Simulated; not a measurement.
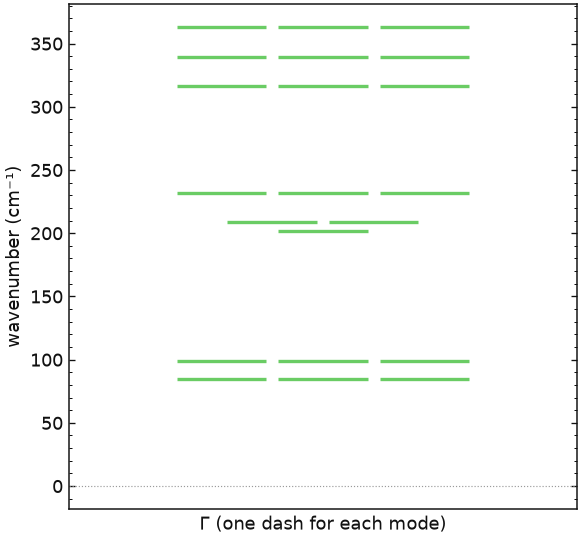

The picture above shows the zone-centre optical phonon frequencies (the three acoustic modes are left out).

Calculation: harmonic phonon frequencies at the zone centre with atoms at rest in the given cell, without the long-range term of polar modes, the three translations left out, imaginary frequencies are negative; plane waves with PAW datasets, Γ-centred k mesh. Level: PBE, no spin polarisation.

> For which of these solids was it computed?
A. NaH, P-6m2 (No. 187), 14.4 Å³/atom
B. Al₃GaAs₄, P-43m (No. 215), 23.6 Å³/atom
C. BeH₂, P1 (No. 1), 9.4 Å³/atom

B, Al₃GaAs₄: modes from 84.4 to 362.8 cm⁻¹. The others give: BeH₂, modes from 294.3 to 1926.3 cm⁻¹; NaH, modes from 453.2 to 481.5 cm⁻¹.

For Al₃GaAs₄, limits of the calculation: response not fully shown to be converged on the k mesh.

Time and hardware: 3 timed runs behind this (PBE phonon) took 69 s to 7.8 min of wall time each, on 1 to 4 threads of various Arm Neoverse and Intel Xeon processors. The hosts were shared, and the program was a development build.
